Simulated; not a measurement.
Run report: Ge₃Si, band-structure calculation

System: Ge₃Si (P-4m2, 4 atoms in the cell).
Method: DFT r2SCAN, scalar-relativistic, plane waves, PAW, no spin polarisation.

The structure was made by a generator, so it may or may not be a known phase.

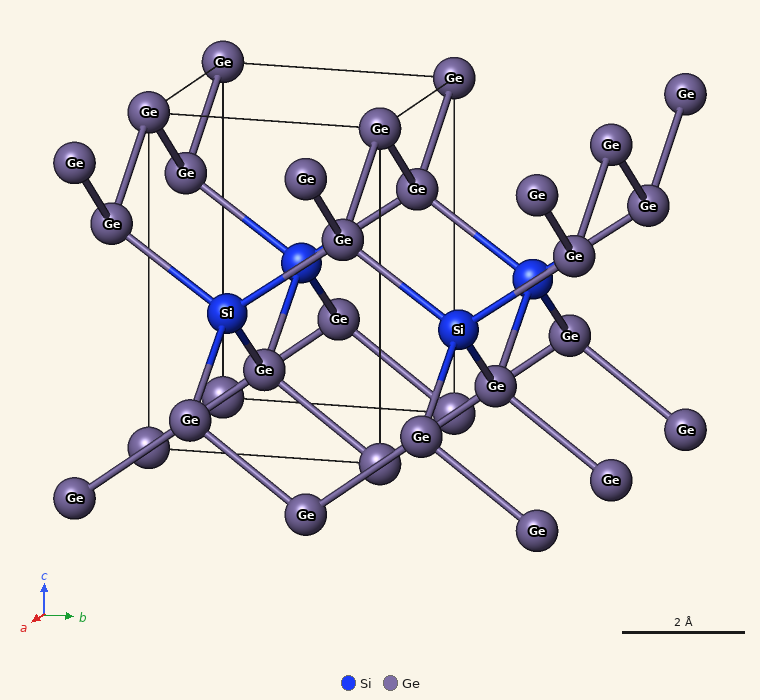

Figure 1. The structure (ball-and-stick view of the cell of the calculation, repeated 2 × 2 × 1, seen slightly off an axis). An atom can appear more than once, as a periodic image. Near neighbours in the periodic cell (some may lie outside the picture): Si has 4 Ge at 2.44 Å; Ge has 4 Ge at 2.48 Å; Ge has 2 Ge at 2.48 Å and 2 Si at 2.44 Å.

### Key numbers

| quantity | value |
| --- | --- |
| outcome | converged |
| space group (tolerance 0.01 Å) | P-4m2 (115) |
| electrons treated | 46 |
| free energy | −13547.7221 eV |
| Fermi energy | 7.606 eV |
| gap on the k-point mesh | 0.43 eV |
| gap on the band path | 0.43 eV |
| pressure | −2.60 GPa |
| largest force (length of the vector) | 0.065 eV/Å |
| hardware | 1 thread of Intel Xeon @ 2.50GHz (Skylake/Cascade Lake), 189 GiB of memory available, shared host |
| wall time | 5.6 min |
| peak memory | 0.74 GiB |

### The input
```yaml
crystal:
  lattice:
    - [4.0126314324, 0.0, 0.0]
    - [0.0, 4.0126314324, 0.0]
    - [0.0, 0.0, 5.6797824734]
  atoms:
    - { symbol: Si, position: [0.5, 0.5, 0.5] }
    - { symbol: Ge, position: [0.0, 0.0, 0.0] }
    - { symbol: Ge, position: [0.5, 0.0, 0.743543941] }
    - { symbol: Ge, position: [0.0, 0.5, 0.256456059] }
basis:
  ecutwfc: 500
kpoints:
  mp_grid: { grid: [10, 10, 6] }
  band_path:
    path:
      - [[0.0, 0.0, 0.0], [0.0, 0.5, 0.0], [0.5, 0.5, 0.0], [0.0, 0.0, 0.0], [0.0, 0.0, 0.5], [0.0, 0.5, 0.5], [0.5, 0.5, 0.5], [0.0, 0.0, 0.5]]
      - [[0.0, 0.5, 0.0], [0.0, 0.5, 0.5]]
      - [[0.5, 0.5, 0.0], [0.5, 0.5, 0.5]]
    npoints: 14
hamiltonian:
  xc: r2scan
scf:
  occupations: { method: gaussian, width: 0.01 }
  n_extra_bands: 10
output:
  forces: true
  stress: true
  eigenvalues: true
  populations: true
  dos: { projected: true, de: 0.02, nscf_kmesh: { grid: [12, 12, 8] } }
  bader: true
  write_density: true
  write_potential: true
  elf: true
  volumetric_format: npy
```

Launched with:
```bash
dft run input.yaml --threads 1 --pin off --max-ram 2560MiB --backend cpu --events-out ev --progress --plain --runs-dir out
```

### What the program printed
```
scf.n_extra_bands = 10 over 23 filled bands (N_el = 46.0): the run solves 33 bands
Engine: dft, x86_64-unknown-linux-gnu
Pseudopotentials: kind: paw
Pseudopotential: Si, paw, valence charge 4, recommended cutoff 500 eV (meta_gga), Si.paw
Pseudopotential: Ge, paw, valence charge 14, recommended cutoff 500 eV (meta_gga), Ge.paw
Functional definition: r2SCAN
  parameter k0 = 0.174
  parameter k1 = 0.065
  parameter a1 = 4.9479
  exchange = r2scan_x(k0 = k0, k1 = k1, a1 = a1)
  correlation = r2scan_c
Crystal: 4 atoms, lattice volume = 91.451 Å³
Basis set: ecut = 500 eV, 2373 PW (Γ), exchange–correlation on 120×120×180 points (64 copies of the dense FFT grid, shifted against one another)
Bands: 33, of which v1, the nominal top of the filled ones, is band 23 counted from 1 (22 counted from 0)
Symmetry: 8 space group operations
Space group: P-4m2 (ITA 115), of the structure as read, at distance tolerance 4.5e-5 Å
k-points: 84 of 600 (time reversal used)
Non-local potential: Si, projectors of the file, l = 0: 2, l = 1: 2, l = 2: 2
Non-local potential: Ge, projectors of the file, l = 0: 2, l = 1: 2, l = 2: 3, l = 3: 1
PAW form: soft (Blöchl's): semilocal exchange-correlation on the pseudo side does not see the compensation charge
PAW frozen core: Si, regenerated for the run's functional (the file was generated under x = pbe(κ = 0.804, μ = 0.2195149727645171), c = pbe(β = 0.06672455060314922))
PAW frozen core: Ge, regenerated for the run's functional (the file was generated under x = pbe(κ = 0.804, μ = 0.2195149727645171), c = pbe(β = 0.06672455060314922))
PAW one-centre angular grid: Si, 302 points (default); XC on 160 Gauss nodes
PAW one-centre angular grid: Ge, 590 points (default); XC on 160 Gauss nodes
Initial density: superposition of atomic densities (neutral atoms: chi_scale 0, normalization atom), corrected by the library's trained network
Initial wavefunctions: pseudopotential atomic-orbital guess
Functional: x = r2scan, c = r2scan; τ floored in thin density (d = 2e-4 eV/Å³)
SCF iter   1: F=—  HF=-13547.709691 eV  |F-HF|=—  |Δ(HF+E_count)|=         —  Δρ=6.03e-3  dr2=2.47e-2  dr2_τ=1.04e-2  ethr=1.77e-3  ⟨swp⟩=6.3  Hψ=12609  notcnv=0  defer=3
preconditioner: auto → Resta (q_TF=auto, 2.433 Å⁻¹)  ε∞=2.2  [insulator: Δε(μ)=0.388 eV  Ē_g=23.862 eV  σ=0.010 eV  W_gap=1.00  n_scr=20 (ndim 8)  ℏωp=26.3 eV  f_vac=0.039  D(μ)=0.00/eV (n_scr^D=0)  ε∞_Penn≈2.2]
SCF iter   2: F=—  HF=-13547.722408 eV  |F-HF|=—  |Δ(HF+E_count)|=   1.27e-2  Δρ=1.61e-3  dr2=1.78e-3  dr2_τ=5.31e-5  ethr=5.36e-5  ⟨swp⟩=2.9  Hψ=6277  notcnv=0  defer=294
SCF iter   3: F=—  HF=-13547.722082 eV  |F-HF|=—  |Δ(HF+E_count)|=   3.26e-4  Δρ=1.11e-3  dr2=6.13e-4  dr2_τ=6.22e-6  ethr=3.86e-6  ⟨swp⟩=2.0  Hψ=4955  notcnv=0  defer=294
SCF iter   4: F=—  HF=-13547.722053 eV  |F-HF|=—  |Δ(HF+E_count)|=   2.92e-5  Δρ=1.52e-4  dr2=2.24e-5  dr2_τ=2.06e-7  ethr=1.33e-6  ⟨swp⟩=2.1  Hψ=3341  notcnv=0  defer=294
SCF iter   5: F=—  HF=-13547.722051 eV  |F-HF|=—  |Δ(HF+E_count)|=   1.92e-6  Δρ=2.54e-5  dr2=5.04e-7  dr2_τ=1.30e-8  ethr=4.87e-8  ⟨swp⟩=2.0  Hψ=3118  notcnv=0  defer=294
SCF iter   6: F=-13547.722051 eV  HF=-13547.722051 eV  |F-HF|=1.88e-8  |Δ(HF+E_count)|=   3.11e-7  Δρ=7.38e-6  dr2=5.09e-8  dr2_τ=7.14e-10  ethr=2.17e-10  ⟨swp⟩=13.6  Hψ=21831  notcnv=0
SCF 1 converged in 6 iterations: F = -13547.722051 eV  dr2 = 5.09e-8
  greatest PAW one-centre occupation: 0.998 electrons in one spin orbital (limit 2), on the Ge atom at site 1 (counted from 0), in its partial waves of l = 2
NSCF: frozen V_eff on 129 k-points
NSCF: frozen V_eff on 140 k-points
SCF converged after 6 iterations
Free energy (F): -13547.722051 eV
Harris-Foulkes:  -13547.722051 eV  (|F-HF|=1.88e-8)
Internal energy: -13547.722051 eV  (E = F + TS)
E sigma→0 (E₀):  -13547.722051 eV
Fermi energy:    7.606136 eV
--- Per-component energies (eV) ---
  E_band       = -502.184660
  E_kinetic    = 371.264008
  E_local      = -7905.369398  (includes V_loc(G=0)·N_el)
  E_nonlocal   = 1284.447969
  E_hartree    = 3482.873316
  E_xc         = -257.792346
  E_vxc        = -252.081512  (∫ρ·V_xc dr)
  E_paw        = -6621.842687  (= ΣΔE_a)
  E_vpaw       = -979.553281  (= ΣTr[D̂ρ^β])
  E_aug_tail   = 0.000052  (compensation charges beyond the density's cutoff)
  E_vtau       = 13.351450  (kinetic-family band-sum trace: ∫τ·v_τ [+ j·A + Jᵃ·Aᵃ] dr)
  E_ewald      = -3897.969236
  E_core_change = -3.333730  (= ΣΔE_core)
  E_smearing   = -0.000000  (= −TS)
  E_closure    = -0.000000  (closes the sum)
  Σ components = -13547.722051   (vs F -13547.722051, Δ=0.00e0)
--- Forces (eV/Å), atoms counted from 1 ---
  atom   1  Si    -0.00000000     0.00000000     0.00000000
  atom   2  Ge    -0.00000000     0.00000000     0.00000000
  atom   3  Ge     0.00000000     0.00000000     0.06464637
  atom   4  Ge     0.00000000     0.00000000    -0.06464637
  max |Σ_I F_I| component: 6.94e-17 eV/Å
--- Stress (GPa, compression-positive) ---
       -2.565011       0.000000      -0.000000
        0.000000      -2.565011       0.000000
       -0.000000       0.000000      -2.659203
  P = ⅓ Tr σ = -2.5964 GPa (-25.964 kbar)
--- Band table (eV; the first three rows and the last of 84) ---
  k-point 0: bands = ["-17.8592", "-17.8592", "-17.8136", "-17.7969", "-17.7666", "-17.6888", "-17.6884", "-17.6884", "-17.6865", "-17.6652", "-17.6114", "-17.6075", "-17.5994", "-17.5655", "-17.5655", "-5.4475", "-1.6401", "-1.2284", "4.3241", "4.3241", "7.3319", "7.3932", "7.3932", "8.1907", "8.3484", "8.5618", "10.0789", "10.0789", "10.1497", "14.7057", "16.5123", "16.7002", "17.2502"]
  k-point 1: bands = ["-17.8592", "-17.8592", "-17.8137", "-17.7969", "-17.7663", "-17.6895", "-17.6879", "-17.6879", "-17.6857", "-17.6659", "-17.6110", "-17.6076", "-17.5993", "-17.5659", "-17.5659", "-5.3315", "-2.6243", "-0.0939", "4.4407", "4.4407", "6.0876", "6.9383", "6.9383", "8.1729", "8.8924", "9.5038", "9.8797", "10.6843", "10.6843", "15.2503", "15.6456", "16.4160", "16.4160"]
  k-point 2: bands = ["-17.8593", "-17.8593", "-17.8139", "-17.7967", "-17.7658", "-17.6897", "-17.6870", "-17.6870", "-17.6853", "-17.6671", "-17.6102", "-17.6075", "-17.5992", "-17.5667", "-17.5667", "-4.9869", "-3.6069", "1.3296", "4.4972", "4.7823", "4.7823", "6.1350", "6.1350", "8.2617", "9.1935", "9.7531", "10.6567", "11.9326", "11.9326", "14.4911", "14.9478", "14.9478", "16.4619"]
  k-point 83: bands = ["-17.8705", "-17.8350", "-17.8350", "-17.7656", "-17.7352", "-17.6938", "-17.6760", "-17.6747", "-17.6747", "-17.6653", "-17.6653", "-17.6321", "-17.5835", "-17.5835", "-17.5521", "-1.5490", "-1.5490", "-1.4221", "-0.7719", "3.4721", "3.5154", "3.5353", "3.5353", "11.9139", "11.9139", "12.0884", "12.1516", "12.3358", "12.3358", "12.3789", "12.5452", "17.6615", "18.7810"]
--- Löwdin populations: 4 sites ---
  site symbol       q [e]
     0     Si      3.8770
     1     Ge     13.9736
     2     Ge     14.0235
     3     Ge     14.0235
  spilling = 0.002225 (of n_electrons = 46.000000)
--- Bader charges: 4 sites ---
  site symbol  charge [e]  shift [e]
     0     Si      0.2822     0.0030
     1     Ge      0.0001     0.0001
     2     Ge     -0.1412     0.0016
     3     Ge     -0.1412     0.0016
  estimated error of the sums over rays = 2.0e-4 e
```

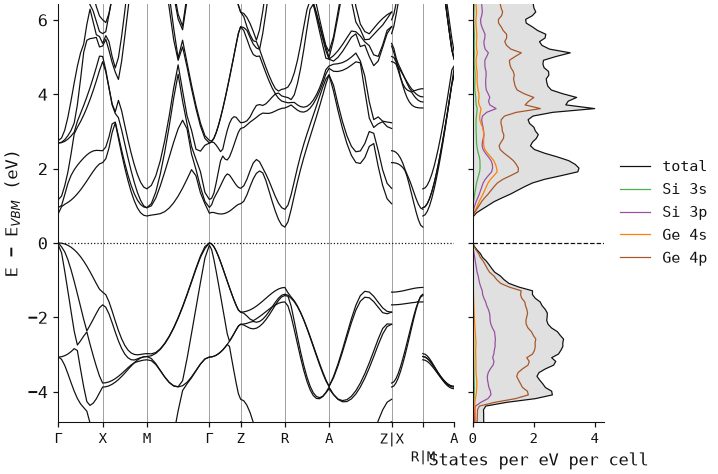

Figure 2. Band structure along Γ–X–M–Γ–Z–R–A–Z|X–R|M–A and density of states (projected on Löwdin-orthogonalised atomic shells), with energies from the valence-band top. There is a gap of 0.43 eV on this path, indirect, from Γ to R.

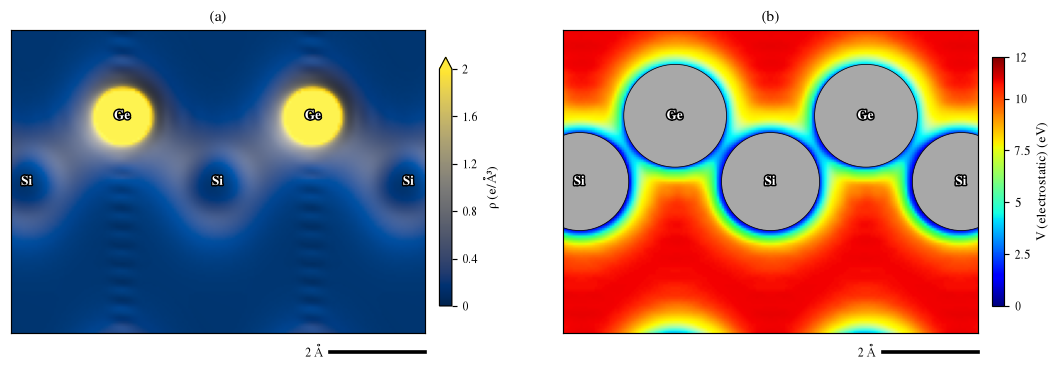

Figure 3. (a) valence pseudo-density; (b) electrostatic potential (local pseudopotential plus Hartree) felt by an electron on the (100) plane of the conventional cell. Grey discs, where drawn, cover atomic cores. The section cuts through Si and Ge sites. Si–Ge (2.44 Å): the density is about 0.53 e/Å³ at the midpoint. The density dies away to nearly zero in the voids. Outside the cores the potential energy rises away from the atoms and is highest about 2.5 Å from the nearest atoms; outside the discs it spans about 10 eV, and its zero is arbitrary. The plotted fields are those of the smooth pseudo-waves, so they aren't physical inside the PAW spheres.

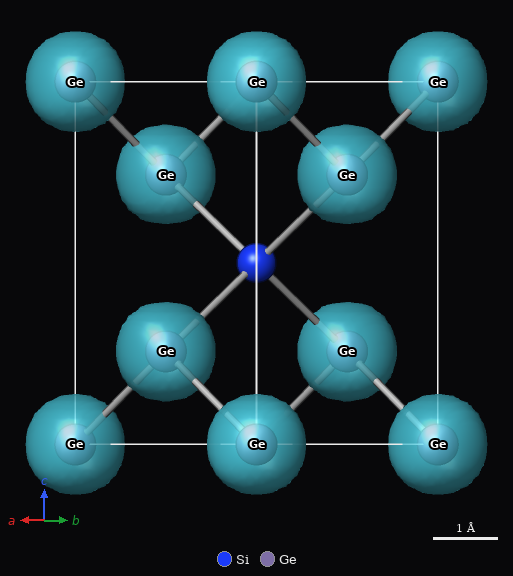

Figure 4. Isosurface of the valence charge density (pseudo) at 0.8 e/Å³ (cyan), seen along [110]. Sticks mark near contacts. The outline is the cell set on symmetry axes. At this value the density breaks into separate islands; it holds about 65 % of the electrons treated as valence (semicore included). It is pinched off along the Si–Ge (2.44 Å) and Ge–Ge (2.48 Å) contacts. On the grid the lowest density along these lines, outside the cores, is 0.51 e/Å³ (Si–Ge, 2.44 Å) and 0.5 e/Å³ (Ge–Ge, 2.48 Å).

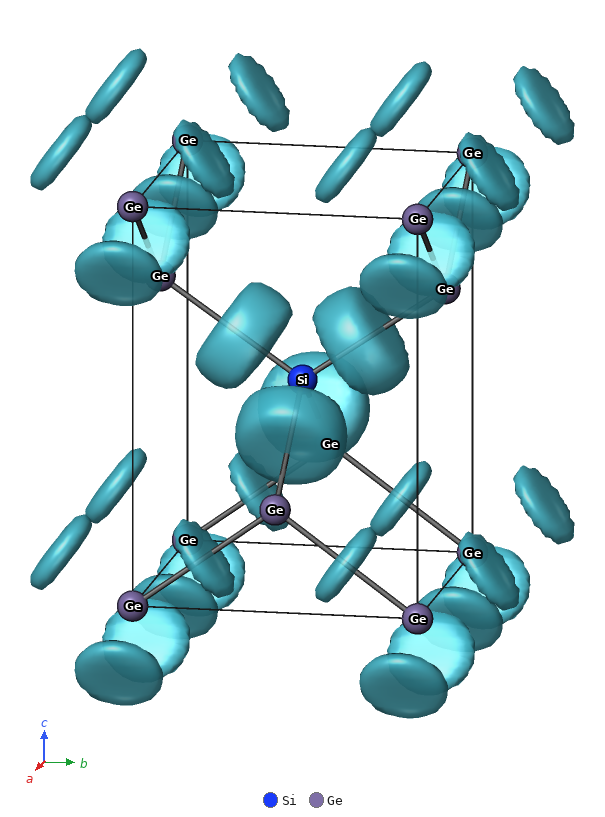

Figure 5. Isosurface of the ELF at 0.7 (cyan), seen slightly off an axis. Only the valence region is drawn (cores and ρ < 0.01 e/Å³ removed). Sticks mark near contacts. The outline is the cell set on symmetry axes. The ELF exceeds this value in four regions between bonded Ge–Ge atoms (shared pairs) and four regions between bonded Ge–Si atoms (shared pairs), counted in one cell of 4 atoms. Ge–Ge (2.48 Å): the ELF peaks at about 0.80 between the atoms (localised, shared-pair bonding).
